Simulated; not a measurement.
## Molecular dynamics of GaN (part 1 of 4)

The run: molecular dynamics of GaN (Fm-3m, 24 atoms in the cell). Method and program: DFT, PBE, plane waves, PAW, no spin polarisation.

The structure was built on a prototype by a generator. The geometry comes from this level: r2SCAN. It belongs to a series of runs on one base structure; here: npt_langevin at 100 K. Figures and captions count atoms from 1; the log counts them from 0 in places.

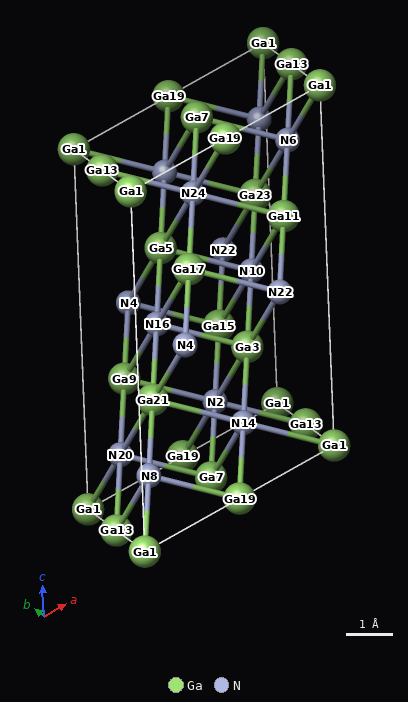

**Figure 1.** The starting structure (ball-and-stick view of the reduced cell, seen slightly off an axis; atoms are numbered from 1 in the order of the input). An atom can appear more than once, as a periodic image. Near neighbours in the periodic cell (some may lie outside the picture): Ga has 6 N at 2.11 Å; N has 6 Ga at 2.11 Å.

### Input
```yaml
crystal:
  lattice:
    - [0.0, 4.2170304699, 4.2170304699]
    - [4.2170304699, 0.0, 4.2170304699]
    - [6.3255457049, 6.3255457049, 0.0]
  atoms:
    - { symbol: Ga, position: [0.0, 0.0, 0.0] }
    - { symbol: "N", position: [0.25, 0.25, 0.1666666667] }
    - { symbol: Ga, position: [0.0, 0.0, 0.3333333333] }
    - { symbol: "N", position: [0.25, 0.25, 0.5] }
    - { symbol: Ga, position: [0.0, 0.0, 0.6666666667] }
    - { symbol: "N", position: [0.25, 0.25, 0.8333333333] }
    - { symbol: Ga, position: [0.0, 0.5, 0.0] }
    - { symbol: "N", position: [0.25, 0.75, 0.1666666667] }
    - { symbol: Ga, position: [0.0, 0.5, 0.3333333333] }
    - { symbol: "N", position: [0.25, 0.75, 0.5] }
    - { symbol: Ga, position: [0.0, 0.5, 0.6666666667] }
    - { symbol: "N", position: [0.25, 0.75, 0.8333333333] }
    - { symbol: Ga, position: [0.5, 0.0, 0.0] }
    - { symbol: "N", position: [0.75, 0.25, 0.1666666667] }
    - { symbol: Ga, position: [0.5, 0.0, 0.3333333333] }
    - { symbol: "N", position: [0.75, 0.25, 0.5] }
    - { symbol: Ga, position: [0.5, 0.0, 0.6666666667] }
    - { symbol: "N", position: [0.75, 0.25, 0.8333333333] }
    - { symbol: Ga, position: [0.5, 0.5, 0.0] }
    - { symbol: "N", position: [0.75, 0.75, 0.1666666667] }
    - { symbol: Ga, position: [0.5, 0.5, 0.3333333333] }
    - { symbol: "N", position: [0.75, 0.75, 0.5] }
    - { symbol: Ga, position: [0.5, 0.5, 0.6666666667] }
    - { symbol: "N", position: [0.75, 0.75, 0.8333333333] }
kpoints:
  mp_grid: { grid: [4, 4, 2] }
hamiltonian:
  xc: pbe
scf:
  occupations: { method: fermi_dirac, width: 0.02 }
md:
  ensemble: npt_langevin
  temperature: 100
  timestep: 1.0
  n_steps: 30
  initial_velocities: maxwell_boltzmann
  seed: 9739
```

Machine: 4 threads of Arm Neoverse V1, 24 GiB of memory available, shared host.

Command:
```bash
dft run input.yaml --threads 4 --pin off --max-ram 3686MiB --backend cpu --events-out ev --progress --plain --runs-dir out
```

### Output
```
Warning: md: disabling space-group detection — thermal motion breaks the input geometry's symmetry, so no spatial operation reduces the k-mesh or symmetrises the density; time reversal is kept, so that k and −k are solved as one point where they differ and the mesh holds both, and exact exchange and, on two spinor components, a DFT+U term hold to it where the run has them: on two components no moment then forms, and a state that bears one, which a typed moment (crystal.atoms[].spin; refused beside efield: under a hybrid functional) reaches, can lie lower, under hf by electronvolts; crystal.symmetry.detect: false (a key that needs symmetry detection or time reversal refuses this as the deck is read) with time_reversal: false beside it drops time reversal too
Engine: dft, aarch64-unknown-linux-gnu
Pseudopotentials: kind: paw
Pseudopotential: Ga, paw, valence charge 13, recommended cutoff 420 eV (normal), Ga.paw
Pseudopotential: N, paw, valence charge 5, recommended cutoff 420 eV (normal), N.paw
Functional definition: PBE
  parameter kappa = 0.804
  parameter beta = 0.06672455060314922
  exchange = pbe_x(kappa = kappa, mu = beta*pi^2/3)
  correlation = pbe_c(beta = beta)
Crystal: 24 atoms, lattice volume = 224.979 Å³
Basis set: ecut = 420 eV (smoothed over ±3.0 %; plane waves to 437.0 eV, density to 1747.9 eV), 4675 PW (Γ), exchange–correlation on 90×90×128 points (8 copies of the dense FFT grid, shifted against one another)
Bands: 132, of which v1, the nominal top of the filled ones, is band 108 counted from 1 (107 counted from 0)
Symmetry: 1 space group operations
k-points: 20 of 32 (time reversal used)
Non-local potential: Ga, projectors of the file, l = 0: 2, l = 1: 2, l = 2: 3, l = 3: 1
Non-local potential: N, projectors of the file, l = 0: 2, l = 1: 2, l = 2: 1
PAW form: soft (Blöchl's): semilocal exchange-correlation on the pseudo side does not see the compensation charge
PAW one-centre angular grid: Ga, 590 points (default); XC on 64 Gauss nodes
PAW one-centre angular grid: N, 110 points (default); XC on 64 Gauss nodes
Initial density: superposition of atomic densities (neutral atoms: chi_scale 0, normalization atom), corrected by the library's trained network
Initial wavefunctions: pseudopotential atomic-orbital guess
Functional: x = pbe(κ = 0.804, μ = 0.2195149727645171), c = pbe(β = 0.06672455060314922)
SCF iter   1: F=—  HF=-50003.313339 eV  |F-HF|=—  |Δ(HF+E_count)|=         —  Δρ=2.46e-3  dr2=4.41e-3  ethr=1.77e-3  ⟨swp⟩=5.5  Hψ=8990  notcnv=0  defer=101
preconditioner: auto → Resta (q_TF=auto, 2.710 Å⁻¹)  ε∞=5.5  [insulator: Δε(μ)=0.652 eV  Ē_g=17.156 eV  σ=0.020 eV  W_gap=1.00  n_scr=80 (ndim 8)  ℏωp=36.4 eV  f_vac=0.000  D(μ)=0.00/eV (n_scr^D=0)  ε∞_Penn≈5.5]
SCF iter   2: F=—  HF=-50003.309056 eV  |F-HF|=—  |Δ(HF+E_count)|=   4.28e-3  Δρ=1.27e-3  dr2=1.66e-3  ethr=2.04e-6  ⟨swp⟩=2.2  Hψ=5286  notcnv=0  defer=281
SCF iter   3: F=—  HF=-50003.309532 eV  |F-HF|=—  |Δ(HF+E_count)|=   4.76e-4  Δρ=7.55e-4  dr2=4.58e-4  ethr=7.67e-7  ⟨swp⟩=2.0  Hψ=3776  notcnv=0  defer=281
SCF iter   4: F=—  HF=-50003.309600 eV  |F-HF|=—  |Δ(HF+E_count)|=   6.79e-5  Δρ=1.19e-4  dr2=1.44e-5  ethr=2.12e-7  ⟨swp⟩=3.0  Hψ=5228  notcnv=0  defer=281
SCF iter   5: F=—  HF=-50003.309514 eV  |F-HF|=—  |Δ(HF+E_count)|=   8.57e-5  Δρ=3.43e-5  dr2=2.18e-6  ethr=6.67e-9  ⟨swp⟩=2.0  Hψ=4438  notcnv=0  defer=281
SCF iter   6: F=—  HF=-50003.309513 eV  |F-HF|=—  |Δ(HF+E_count)|=   1.29e-6  Δρ=1.32e-5  dr2=3.55e-7  ethr=1.01e-9  ⟨swp⟩=2.0  Hψ=4435  notcnv=0  defer=281
SCF iter   7: F=-50003.309513 eV  HF=-50003.309513 eV  |F-HF|=2.03e-9  |Δ(HF+E_count)|=   1.02e-9  Δρ=1.35e-6  dr2=2.36e-9  ethr=1.11e-11  ⟨swp⟩=3.0  Hψ=11193  notcnv=0
SCF 1 converged in 7 iterations: F = -50003.309513 eV  dr2 = 2.36e-9
  greatest PAW one-centre occupation: 0.997 electrons in one spin orbital (limit 2), on the Ga atom at site 22 (counted from 0), in its partial waves of l = 2
md step     0: t =     0.00 fs  T =    95.8 K  F+E_penalty+E_count = -50003.30951271 eV  E_kin = 0.297298 eV  conserved = -50003.05888624 eV  P_inst = 8.3265 GPa  V = 224.9787 Å³  selection 1  (7 SCF iters)
Crystal: 24 atoms, lattice volume = 225.065 Å³
Basis set: ecut = 420 eV (smoothed over ±3.0 %; plane waves to 437.0 eV, density to 1747.9 eV), 4691 PW (Γ), exchange–correlation on 90×90×128 points (8 copies of the dense FFT grid, shifted against one another)
Initial density: handed on by an earlier stage of this run
Initial wavefunctions: those handed on with the density
iter 1 solved again at ethr=3.99e-7 eV; its pass at ethr=3.10e-3 eV (dr2=8.63e-4 eV) is discarded
SCF iter   1: F=—  HF=-50003.312909 eV  |F-HF|=—  |Δ(HF+E_count)|=         —  Δρ=6.93e-4  dr2=8.88e-4  ethr=3.99e-7  ⟨swp⟩=5.2  Hψ=11849  notcnv=0  defer=3
preconditioner: auto → Resta (q_TF=auto, 2.710 Å⁻¹)  ε∞=5.5  [insulator: Δε(μ)=0.649 eV  Ē_g=17.144 eV  σ=0.020 eV  W_gap=1.00  n_scr=80 (ndim 8)  ℏωp=36.4 eV  f_vac=0.000  D(μ)=0.00/eV (n_scr^D=0)  ε∞_Penn≈5.5]
SCF iter   2: F=—  HF=-50003.312703 eV  |F-HF|=—  |Δ(HF+E_count)|=   2.06e-4  Δρ=3.65e-4  dr2=2.51e-4  ethr=3.99e-7  ⟨swp⟩=2.3  Hψ=3338  notcnv=0  defer=1
SCF iter   3: F=—  HF=-50003.312628 eV  |F-HF|=—  |Δ(HF+E_count)|=   7.51e-5  Δρ=9.04e-5  dr2=1.69e-5  ethr=1.16e-7  ⟨swp⟩=2.4  Hψ=4582  notcnv=0  defer=1
SCF iter   4: F=—  HF=-50003.312619 eV  |F-HF|=—  |Δ(HF+E_count)|=   8.63e-6  Δρ=3.15e-5  dr2=1.92e-6  ethr=7.82e-9  ⟨swp⟩=2.2  Hψ=4775  notcnv=0  defer=1
SCF iter   5: F=—  HF=-50003.312619 eV  |F-HF|=—  |Δ(HF+E_count)|=   3.52e-7  Δρ=9.94e-6  dr2=2.13e-7  ethr=8.89e-10  ⟨swp⟩=2.0  Hψ=4740  notcnv=0  defer=1
SCF iter   6: F=-50003.312619 eV  HF=-50003.312619 eV  |F-HF|=3.59e-9  |Δ(HF+E_count)|=   6.05e-8  Δρ=2.83e-6  dr2=1.61e-8  ethr=1.11e-11  ⟨swp⟩=3.0  Hψ=11787  notcnv=0
SCF 2 converged in 6 iterations: F = -50003.312619 eV  dr2 = 1.61e-8
  greatest PAW one-centre occupation: 0.997 electrons in one spin orbital (limit 2), on the Ga atom at site 6 (counted from 0), in its partial waves of l = 2
md step     1: t =     1.00 fs  T =    92.3 K  F+E_penalty+E_count = -50003.31261871 eV  E_kin = 0.286362 eV  conserved = -50003.05890146 eV  P_inst = 8.2297 GPa  V = 225.0654 Å³  selection 1  (6 SCF iters)
[... from here on the SCF iterations and repeated set-up lines of each step are left out, up to the last step ...]
SCF 3 converged in 6 iterations: F = -50003.322056 eV  dr2 = 1.65e-8
md step     2: t =     2.00 fs  T =    90.0 K  F+E_penalty+E_count = -50003.32205577 eV  E_kin = 0.279268 eV  conserved = -50003.05896765 eV  P_inst = 7.9456 GPa  V = 225.3321 Å³  selection 1  (6 SCF iters)
SCF 4 converged in 7 iterations: F = -50003.336863 eV  dr2 = 9.86e-9
md step     3: t =     3.00 fs  T =    89.9 K  F+E_penalty+E_count = -50003.33686296 eV  E_kin = 0.278991 eV  conserved = -50003.05907202 eV  P_inst = 7.4822 GPa  V = 225.7754 Å³  selection 1  (7 SCF iters)
SCF 5 converged in 7 iterations: F = -50003.355379 eV  dr2 = 7.13e-9
md step     4: t =     4.00 fs  T =    85.6 K  F+E_penalty+E_count = -50003.35537932 eV  E_kin = 0.265550 eV  conserved = -50003.05920556 eV  P_inst = 6.8467 GPa  V = 226.3855 Å³  selection 1  (7 SCF iters)
SCF 6 converged in 4 iterations: F = -50003.375233 eV  dr2 = 1.82e-8
md step     5: t =     5.00 fs  T =    81.6 K  F+E_penalty+E_count = -50003.37523327 eV  E_kin = 0.253142 eV  conserved = -50003.05932679 eV  P_inst = 6.0732 GPa  V = 227.1414 Å³  selection 1  (4 SCF iters)
SCF 7 converged in 4 iterations: F = -50003.393386 eV  dr2 = 2.02e-8
md step     6: t =     6.00 fs  T =    81.2 K  F+E_penalty+E_count = -50003.39338594 eV  E_kin = 0.252036 eV  conserved = -50003.05942776 eV  P_inst = 5.2130 GPa  V = 228.0059 Å³  selection 1  (4 SCF iters)
SCF 8 converged in 4 iterations: F = -50003.408283 eV  dr2 = 2.38e-8
md step     7: t =     7.00 fs  T =    73.2 K  F+E_penalty+E_count = -50003.40828323 eV  E_kin = 0.227235 eV  conserved = -50003.05952269 eV  P_inst = 4.2709 GPa  V = 228.9622 Å³  selection 1  (4 SCF iters)
SCF 9 converged in 5 iterations: F = -50003.418763 eV  dr2 = 4.28e-9
md step     8: t =     8.00 fs  T =    72.6 K  F+E_penalty+E_count = -50003.41876304 eV  E_kin = 0.225186 eV  conserved = -50003.05962434 eV  P_inst = 3.2781 GPa  V = 230.0058 Å³  selection 1  (5 SCF iters)
SCF 10 converged in 4 iterations: F = -50003.423039 eV  dr2 = 1.78e-8
md step     9: t =     9.00 fs  T =    71.8 K  F+E_penalty+E_count = -50003.42303868 eV  E_kin = 0.222788 eV  conserved = -50003.05963508 eV  P_inst = 2.2579 GPa  V = 231.1070 Å³  selection 1  (4 SCF iters)
SCF 11 converged in 7 iterations: F = -50003.420315 eV  dr2 = 1.01e-8
md step    10: t =    10.00 fs  T =    70.4 K  F+E_penalty+E_count = -50003.42031467 eV  E_kin = 0.218383 eV  conserved = -50003.05964384 eV  P_inst = 1.2405 GPa  V = 232.2365 Å³  selection 1  (7 SCF iters)
SCF 12 converged in 5 iterations: F = -50003.410527 eV  dr2 = 1.23e-8
md step    11: t =    11.00 fs  T =    70.2 K  F+E_penalty+E_count = -50003.41052728 eV  E_kin = 0.217650 eV  conserved = -50003.05961100 eV  P_inst = 0.2462 GPa  V = 233.3765 Å³  selection 1  (5 SCF iters)
SCF 13 converged in 5 iterations: F = -50003.394370 eV  dr2 = 4.03e-9
md step    12: t =    12.00 fs  T =    68.5 K  F+E_penalty+E_count = -50003.39436977 eV  E_kin = 0.212621 eV  conserved = -50003.05951928 eV  P_inst = -0.7045 GPa  V = 234.4978 Å³  selection 1  (5 SCF iters)
SCF 14 converged in 4 iterations: F = -50003.372906 eV  dr2 = 2.12e-8
md step    13: t =    13.00 fs  T =    60.7 K  F+E_penalty+E_count = -50003.37290646 eV  E_kin = 0.188335 eV  conserved = -50003.05945808 eV  P_inst = -1.6135 GPa  V = 235.5904 Å³  selection 1  (4 SCF iters)
SCF 15 converged in 4 iterations: F = -50003.347327 eV  dr2 = 1.83e-8
md step    14: t =    14.00 fs  T =    58.4 K  F+E_penalty+E_count = -50003.34732705 eV  E_kin = 0.181196 eV  conserved = -50003.05934566 eV  P_inst = -2.4542 GPa  V = 236.6367 Å³  selection 1  (4 SCF iters)
SCF 16 converged in 5 iterations: F = -50003.318670 eV  dr2 = 1.05e-8
md step    15: t =    15.00 fs  T =    58.5 K  F+E_penalty+E_count = -50003.31867045 eV  E_kin = 0.181430 eV  conserved = -50003.05929134 eV  P_inst = -3.2253 GPa  V = 237.6269 Å³  selection 1  (5 SCF iters)
SCF 17 converged in 5 iterations: F = -50003.288419 eV  dr2 = 7.20e-9
md step    16: t =    16.00 fs  T =    56.0 K  F+E_penalty+E_count = -50003.28841933 eV  E_kin = 0.173640 eV  conserved = -50003.05916917 eV  P_inst = -3.9270 GPa  V = 238.5473 Å³  selection 1  (5 SCF iters)
SCF 18 converged in 5 iterations: F = -50003.259411 eV  dr2 = 4.69e-9
md step    17: t =    17.00 fs  T =    59.2 K  F+E_penalty+E_count = -50003.25941103 eV  E_kin = 0.183578 eV  conserved = -50003.05904799 eV  P_inst = -4.5187 GPa  V = 239.3538 Å³  selection 1  (5 SCF iters)
SCF 19 converged in 4 iterations: F = -50003.233052 eV  dr2 = 1.57e-8
md step    18: t =    18.00 fs  T =    59.6 K  F+E_penalty+E_count = -50003.23305204 eV  E_kin = 0.184768 eV  conserved = -50003.05895110 eV  P_inst = -5.0102 GPa  V = 240.0357 Å³  selection 1  (4 SCF iters)
SCF 20 converged in 4 iterations: F = -50003.210277 eV  dr2 = 1.70e-8
md step    19: t =    19.00 fs  T =    57.3 K  F+E_penalty+E_count = -50003.21027718 eV  E_kin = 0.177705 eV  conserved = -50003.05888876 eV  P_inst = -5.4108 GPa  V = 240.6020 Å³  selection 1  (4 SCF iters)
SCF 21 converged in 6 iterations: F = -50003.192553 eV  dr2 = 1.22e-8
md step    20: t =    20.00 fs  T =    57.6 K  F+E_penalty+E_count = -50003.19255272 eV  E_kin = 0.178657 eV  conserved = -50003.05881552 eV  P_inst = -5.7001 GPa  V = 241.0311 Å³  selection 1  (6 SCF iters)
SCF 22 converged in 6 iterations: F = -50003.181362 eV  dr2 = 6.12e-9
md step    21: t =    21.00 fs  T =    57.9 K  F+E_penalty+E_count = -50003.18136228 eV  E_kin = 0.179652 eV  conserved = -50003.05878632 eV  P_inst = -5.8687 GPa  V = 241.2986 Å³  selection 1  (6 SCF iters)
SCF 23 converged in 5 iterations: F = -50003.177299 eV  dr2 = 1.34e-8
md step    22: t =    22.00 fs  T =    59.4 K  F+E_penalty+E_count = -50003.17729892 eV  E_kin = 0.184398 eV  conserved = -50003.05878010 eV  P_inst = -5.9215 GPa  V = 241.4083 Å³  selection 1  (5 SCF iters)
SCF 24 converged in 5 iterations: F = -50003.180645 eV  dr2 = 4.73e-9
md step    23: t =    23.00 fs  T =    61.9 K  F+E_penalty+E_count = -50003.18064496 eV  E_kin = 0.191889 eV  conserved = -50003.05881078 eV  P_inst = -5.8542 GPa  V = 241.3556 Å³  selection 1  (5 SCF iters)
SCF 25 converged in 4 iterations: F = -50003.190831 eV  dr2 = 1.74e-8
md step    24: t =    24.00 fs  T =    63.8 K  F+E_penalty+E_count = -50003.19083115 eV  E_kin = 0.197951 eV  conserved = -50003.05887557 eV  P_inst = -5.6714 GPa  V = 241.1454 Å³  selection 1  (4 SCF iters)
SCF 26 converged in 4 iterations: F = -50003.206024 eV  dr2 = 1.74e-8
md step    25: t =    25.00 fs  T =    67.0 K  F+E_penalty+E_count = -50003.20602361 eV  E_kin = 0.207946 eV  conserved = -50003.05895705 eV  P_inst = -5.3816 GPa  V = 240.7954 Å³  selection 1  (4 SCF iters)
SCF 27 converged in 4 iterations: F = -50003.224532 eV  dr2 = 2.22e-8
md step    26: t =    26.00 fs  T =    70.2 K  F+E_penalty+E_count = -50003.22453240 eV  E_kin = 0.217688 eV  conserved = -50003.05905150 eV  P_inst = -4.9906 GPa  V = 240.3174 Å³  selection 1  (4 SCF iters)
SCF 28 converged in 4 iterations: F = -50003.244670 eV  dr2 = 1.77e-8
md step    27: t =    27.00 fs  T =    67.9 K  F+E_penalty+E_count = -50003.24467001 eV  E_kin = 0.210572 eV  conserved = -50003.05911437 eV  P_inst = -4.5239 GPa  V = 239.7369 Å³  selection 1  (4 SCF iters)
SCF 29 converged in 4 iterations: F = -50003.264954 eV  dr2 = 2.05e-8
md step    28: t =    28.00 fs  T =    68.3 K  F+E_penalty+E_count = -50003.26495423 eV  E_kin = 0.211895 eV  conserved = -50003.05917675 eV  P_inst = -3.9895 GPa  V = 239.0821 Å³  selection 1  (4 SCF iters)
SCF 30 converged in 4 iterations: F = -50003.284600 eV  dr2 = 2.23e-8
md step    29: t =    29.00 fs  T =    71.4 K  F+E_penalty+E_count = -50003.28460006 eV  E_kin = 0.221438 eV  conserved = -50003.05931377 eV  P_inst = -3.3670 GPa  V = 238.3342 Å³  selection 1  (4 SCF iters)
Crystal: 24 atoms, lattice volume = 237.504 Å³
iter 1 solved again at ethr=7.59e-7 eV; its pass at ethr=3.10e-3 eV (dr2=1.64e-3 eV) is discarded
SCF iter   1: F=—  HF=-50003.302064 eV  |F-HF|=—  |Δ(HF+E_count)|=         —  Δρ=8.90e-4  dr2=1.73e-3  ethr=7.59e-7  ⟨swp⟩=6.2  Hψ=11572  notcnv=0  defer=4
preconditioner: auto → Resta (q_TF=auto, 2.685 Å⁻¹)  ε∞=5.5  [insulator: Δε(μ)=0.435 eV  Ē_g=16.694 eV  σ=0.020 eV  W_gap=1.00  n_scr=84 (ndim 8)  ℏωp=35.4 eV  f_vac=0.000  D(μ)=0.00/eV (n_scr^D=0)  ε∞_Penn≈5.5]
SCF iter   2: F=—  HF=-50003.301623 eV  |F-HF|=—  |Δ(HF+E_count)|=   4.41e-4  Δρ=3.28e-4  dr2=1.93e-4  ethr=7.59e-7  ⟨swp⟩=2.2  Hψ=3415  notcnv=0  defer=2
SCF iter   3: F=—  HF=-50003.301591 eV  |F-HF|=—  |Δ(HF+E_count)|=   3.22e-5  Δρ=1.24e-4  dr2=2.72e-5  ethr=8.93e-8  ⟨swp⟩=3.0  Hψ=4957  notcnv=0
SCF iter   4: F=—  HF=-50003.301588 eV  |F-HF|=—  |Δ(HF+E_count)|=   3.19e-6  Δρ=3.69e-5  dr2=3.18e-6  ethr=1.26e-8  ⟨swp⟩=2.6  Hψ=4651  notcnv=0  defer=1
SCF iter   5: F=—  HF=-50003.301659 eV  |F-HF|=—  |Δ(HF+E_count)|=   7.15e-5  Δρ=1.59e-5  dr2=4.82e-7  ethr=1.47e-9  ⟨swp⟩=2.1  Hψ=4754  notcnv=0
SCF iter   6: F=—  HF=-50003.301659 eV  |F-HF|=—  |Δ(HF+E_count)|=   3.16e-8  Δρ=4.44e-6  dr2=3.61e-8  ethr=2.23e-10  ⟨swp⟩=2.5  Hψ=4681  notcnv=0
SCF iter   7: F=-50003.301659 eV  HF=-50003.301659 eV  |F-HF|=9.01e-9  |Δ(HF+E_count)|=   1.24e-8  Δρ=2.04e-6  dr2=1.03e-8  ethr=1.11e-11  ⟨swp⟩=4.0  Hψ=9201  notcnv=0
SCF 31 converged in 7 iterations: F = -50003.301659 eV  dr2 = 1.03e-8
md step    30: t =    30.00 fs  T =    73.6 K  F+E_penalty+E_count = -50003.30165941 eV  E_kin = 0.228388 eV  conserved = -50003.05936944 eV  P_inst = -2.6629 GPa  V = 237.5042 Å³  selection 1  (7 SCF iters)
Basis set: ecut = 420 eV, 4675 PW (Γ), exchange–correlation on 90×90×128 points (8 copies of the dense FFT grid, shifted against one another)
Initial wavefunctions: pseudopotential atomic-orbital guess (no wavefunctions were taken with the density)
iter 1 solved again at ethr=3.83e-8 eV; its pass at ethr=3.10e-3 eV (dr2=8.28e-5 eV) is discarded
SCF iter   1: F=—  HF=-50003.302777 eV  |F-HF|=—  |Δ(HF+E_count)|=         —  Δρ=7.73e-6  dr2=3.15e-8  ethr=3.83e-8  ⟨swp⟩=7.2  Hψ=17616  notcnv=0  defer=4
preconditioner: auto → Resta (q_TF=auto, 2.685 Å⁻¹)  ε∞=5.5  [insulator: Δε(μ)=0.427 eV  Ē_g=16.693 eV  σ=0.020 eV  W_gap=1.00  n_scr=84 (ndim 8)  ℏωp=35.4 eV  f_vac=0.000  D(μ)=0.00/eV (n_scr^D=0)  ε∞_Penn≈5.5]
SCF iter   2: F=—  HF=-50003.302773 eV  |F-HF|=—  |Δ(HF+E_count)|=   3.98e-6  Δρ=4.13e-6  dr2=7.00e-9  ethr=1.11e-11  ⟨swp⟩=2.4  Hψ=9875  notcnv=0
SCF iter   3: F=-50003.302773 eV  HF=-50003.302773 eV  |F-HF|=1.72e-9  |Δ(HF+E_count)|=   2.24e-8  Δρ=1.34e-6  dr2=1.09e-9  ethr=3.24e-12  ⟨swp⟩=1.0  Hψ=7462  notcnv=0
SCF 32 converged in 3 iterations: F = -50003.302773 eV  dr2 = 1.09e-9
```

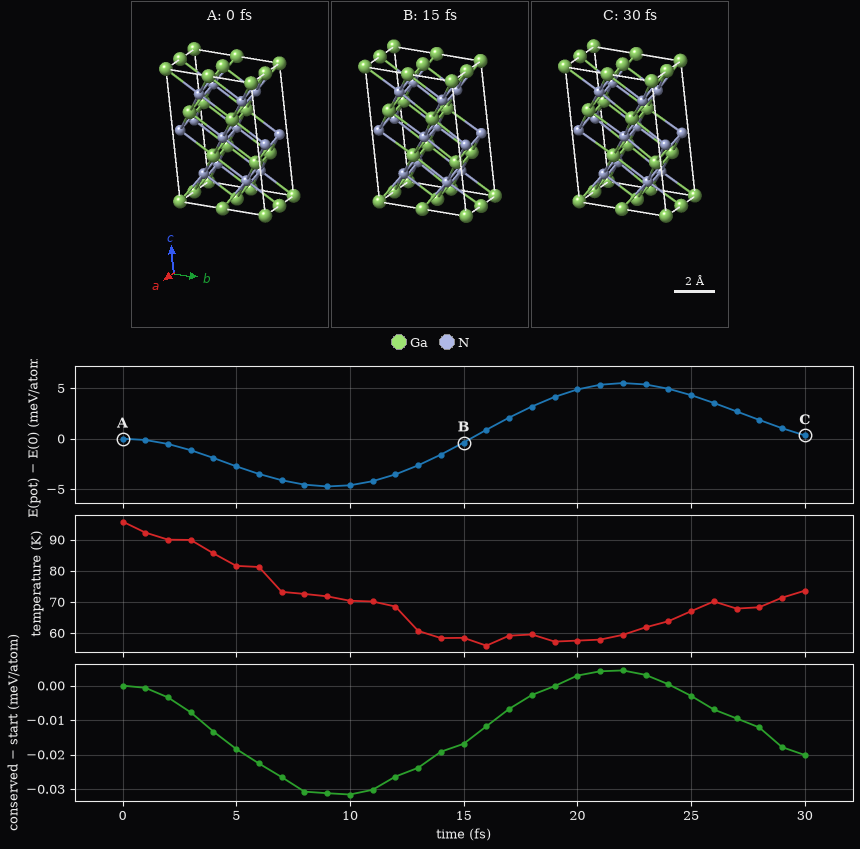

**Figure 2.** Frames of the molecular dynamics (ball-and-stick, reduced simulation cell, seen slightly off an axis) above the curves, on which the letters mark them. The trajectory kept here has 31 frames over 30 fs. The temperature starts at 96 K, ranges from 56 to 96 K and averages 63 K over the second half. The potential energy ends 0.3 meV/atom above its first value. The conserved quantity stays within 0.036 meV/atom. With the common drift removed, the root-mean-square displacement is 0.05 Å.

Time and hardware: the PBE dynamics run behind this (24 atoms in its input) took 7.5 min (wall time) on 4 threads of Arm Neoverse V1. The machine was shared with other jobs. The program was a development build.
